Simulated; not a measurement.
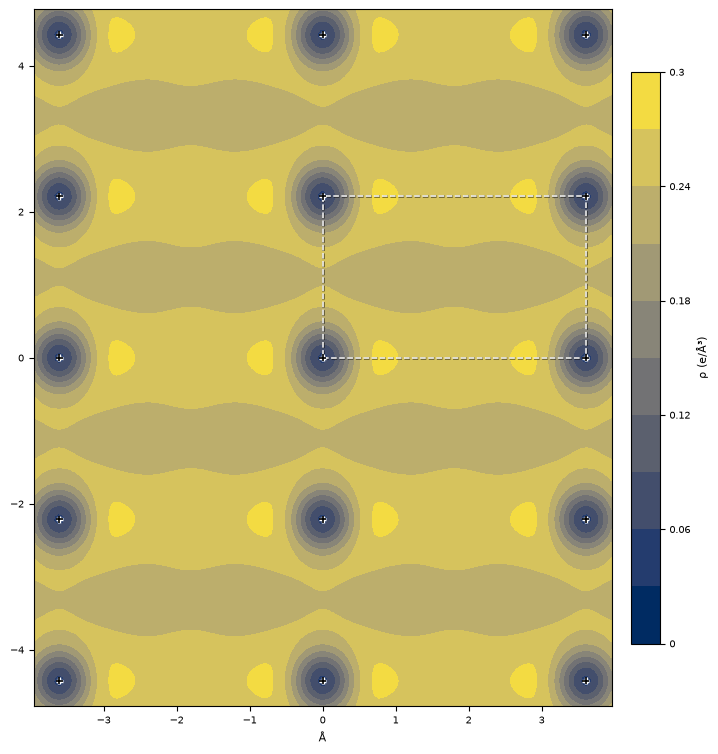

The valence electron density on a plane through atoms (crosses mark nuclei in the plane).

Theory: DFT, PBEsol, plane waves (420 eV) with PAW, scalar-relativistic.

Candidates:
A. Be, a = 3.61 Å, b = 3.61 Å, c = 2.21 Å, α = 90.00°, β = 90.00°, γ = 120.00°. Space group P6/mmm; set up as Be, omega (AlB2-type); a generated structure, not necessarily the stable one; changed on purpose from its base cell (volume × 1.04); computed pressure about −4 GPa in this cell.
B. Al, a = 2.75 Å, b = 2.75 Å, c = 9.11 Å, α = 90.00°, β = 90.00°, γ = 120.00°. Space group P6₃/mmc; set up as Al, dhcp; a generated structure, not necessarily the stable one; changed on purpose from its base cell (volume × 0.92); computed pressure about 8 GPa in this cell.
C. Si, a = 3.83 Å, b = 3.83 Å, c = 3.83 Å, α = 90.00°, β = 90.00°, γ = 90.00°. Space group Fm-3m; set up as Si, fcc; a generated structure, not necessarily the stable one; a base cell at its own volume.

Which candidate gave the map?

Answer. Candidate A: Be on the (010) plane of the conventional cell, which holds Be. Be–Be (2.21 Å): ρ is about 0.24 e/Å³ halfway.

Timing: 3 timed runs behind this (PBEsol equation of state) needed 0.86 to 2.4 s of wall time each, on 2 threads of Arm Neoverse V1. The hosts were shared with other jobs. The program was a development build.
